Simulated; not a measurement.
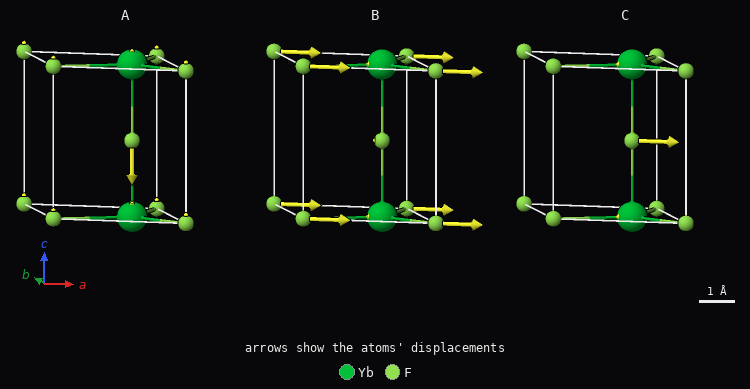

Modes of a crystal of YbF2 (a generated structure), space group P-6m2 (No. 187), at the zone centre (one member of each degenerate set). Displacements are drawn as yellow arrows; their common scale and sign are arbitrary. Style: ball-and-stick. Shown: the cell of the calculation, slightly off an axis.

Method: DFT PBE, scalar-relativistic, plane waves, PAW.

The frequencies depend somewhat on the k-mesh and the smearing.

Which are infrared-active and which Raman-active?

Answer. A is A₂″, infrared-active by symmetry (379 cm⁻¹). B is E′, infrared- and Raman-active by symmetry (268 cm⁻¹). C is E′, infrared- and Raman-active by symmetry (25 cm⁻¹). In a metal the free carriers screen the infrared response.

Limits of the set-up: 4f states are treated without a Hubbard U.

The PBE phonon run behind this took 4.2 min of wall time on one thread of Intel Xeon Platinum 8488C (Sapphire Rapids), with a peak memory of 1.7 GiB. The host was shared with other jobs. The program was a development build.
